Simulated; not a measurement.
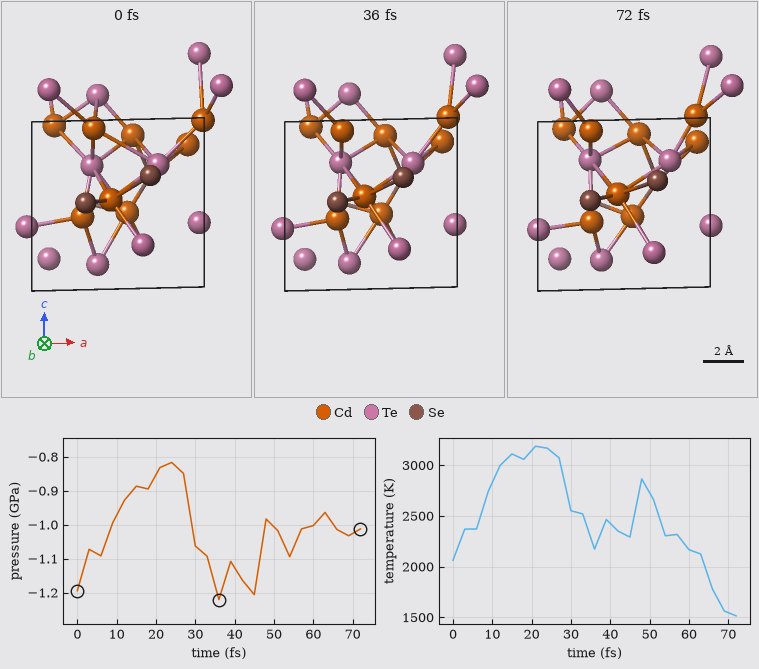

Molecular dynamics of an amorphous cell of composition Cd4Te3Se (16 atoms in the cell), 72 fs long. Frames and the history of the run. Style: ball-and-stick. Shown: the simulation cell, along the b axis. Bonds to atoms that aren't drawn are left out.

Computed with DFT PBEsol, scalar-relativistic, plane waves, PAW. Settings: plane-wave cutoff 320 eV; k-point mesh 1 × 1 × 1; Fermi-Dirac smearing 0.19 eV; volume 1.16 times that of the reference cell; set temperature 2200 K; time step 3 fs.

Input file:
```yaml
crystal:
  lattice:
    - [8.641499, 0.032463, 0.103747]
    - [0.032463, 8.24843, 0.255001]
    - [0.103747, 0.255001, 8.486287]
  atoms:
    - { symbol: Cd, position: [0.5858460337, 0.6498925608, 0.9068857624] }
    - { symbol: Cd, position: [0.5540383009, 0.6634887155, 0.4502666189] }
    - { symbol: Cd, position: [0.2941996059, 0.4030917007, 0.4318762736] }
    - { symbol: Cd, position: [0.9928260024, 0.225399786, 0.9855084903] }
    - { symbol: Cd, position: [0.9043679987, 0.5482446807, 0.8446775468] }
    - { symbol: Cd, position: [0.3593118261, 0.1917921597, 0.9530035355] }
    - { symbol: Cd, position: [0.4583931594, 0.1260990429, 0.5279412209] }
    - { symbol: Cd, position: [0.1308792383, 0.7294297281, 0.9752223137] }
    - { symbol: Te, position: [0.7318201948, 0.2571227727, 0.7290492207] }
    - { symbol: Te, position: [0.0996888376, 0.9792680853, 0.1879788085] }
    - { symbol: Te, position: [0.9709742823, 0.4136782418, 0.3806064626] }
    - { symbol: Te, position: [0.3486207532, 0.4672159096, 0.7325818075] }
    - { symbol: Te, position: [0.6446274145, 0.9339714657, 0.2564932527] }
    - { symbol: Te, position: [0.3821723736, 0.6017856076, 0.147804593] }
    - { symbol: Se, position: [0.3127264195, 0.8354535671, 0.5129277965] }
    - { symbol: Se, position: [0.6880947492, 0.8233689365, 0.6663224218] }
  symmetry: { detect: false }
basis:
  ecutwfc: 320
  xc_grid: 1
kpoints:
  mp_grid: { grid: [1, 1, 1], shift: [0.25, 0.25, 0.25] }
hamiltonian:
  xc: pbesol
scf:
  occupations: { method: fermi_dirac, width: 0.1896 }
  lower_state_search: "off"
  convergence: { dr2_threshold: 1.0e-05 }
output:
  forces: true
  stress: true
md:
  timestep: 3.0
  n_steps: 24
  ensemble: nvt_langevin
  friction: 0.03
  temperature: 2200.0
  initial_velocities: maxwell_boltzmann
  seed: 39797
```

Run as
```bash
dft run input.yaml --threads 2 --pin off --max-ram 5120MiB --backend cpu --events-out ev --progress --plain --runs-dir out
```

**What happens in this trajectory?**

Root-mean-square distances from the starting positions over the second half, with the common drift of all atoms taken out: Se 0.35 Å, Te 0.34 Å, Cd 0.33 Å. The run lasts only 72 fs, too short to tell vibration from diffusion. The mean temperature in the second half is 2198 K (standard deviation 376 K). The potential energy still changes at the end, so equilibrium isn't shown. The potential energy in the second half lies on average 25.0 meV per atom above the first frame. The mean pressure there is −1.1 GPa.

Limits of the set-up: the cutoff lies below the recommended one; the periodic images lie only 8.3 Å apart, so the values are limited by the cell's size.

The run took 100 s on 2 threads of Arm Neoverse V2, with other jobs on the host, peak memory 0.73 GiB.
